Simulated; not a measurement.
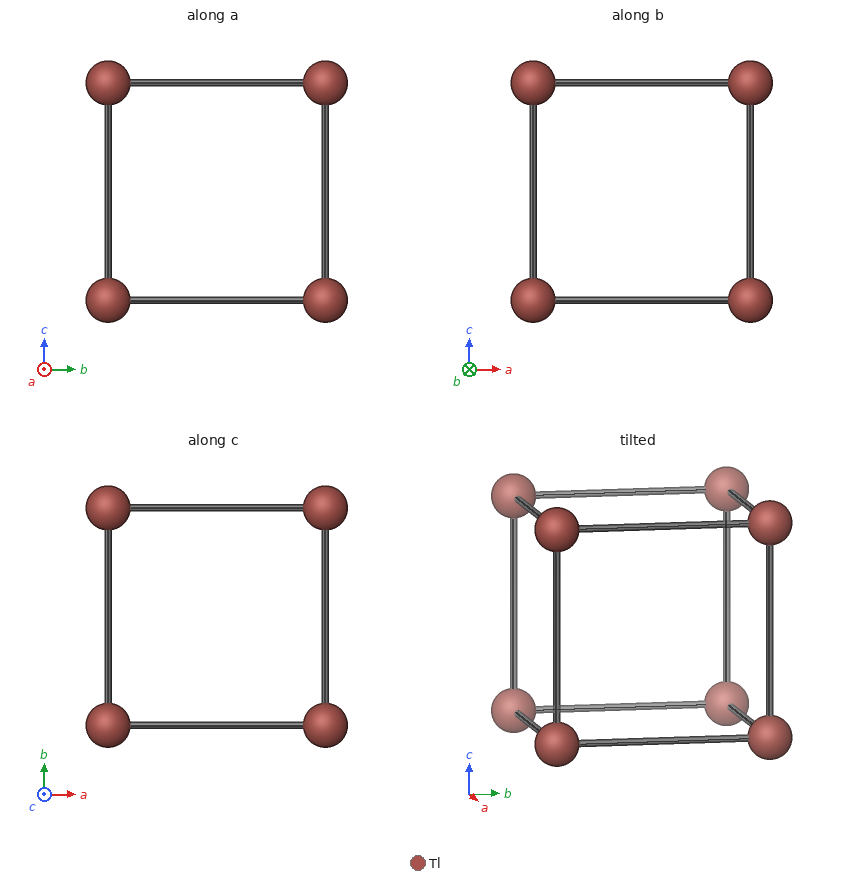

The figure gives a ball-and-stick picture of the atoms, viewed along the a axis, along the b axis, along the c axis and slightly off an axis. The edges of the conventional unit cell are marked.

Lattice parameters: a = 3.2046 Å, b = 3.2046 Å, c = 3.2046 Å, α = 90.000°, β = 90.000°, γ = 90.000°.

Question: Put the structure into a CIF in P1 with every atom of the cell.

Answer:
```cif
data_structure
_symmetry_space_group_name_H-M 'P 1'
_symmetry_Int_Tables_number 1
_cell_length_a 3.2046
_cell_length_b 3.2046
_cell_length_c 3.2046
_cell_angle_alpha 90.000
_cell_angle_beta 90.000
_cell_angle_gamma 90.000
_cell_volume 32.91
loop_
_atom_site_label
_atom_site_type_symbol
_atom_site_fract_x
_atom_site_fract_y
_atom_site_fract_z
_atom_site_occupancy
Tl1 Tl 0.0000 0.0000 0.0000 1
```

The structure comes from a structure type filled with this element by a generator (whether the element takes this form wasn't checked). Earlier steps of the study may have refined or changed the cell and positions. The program was used for an electronic-structure calculation on it.

Time and hardware: the PBE equation of state behind this needed 5 s of wall time on one thread (processor not recorded). The program was a development build.
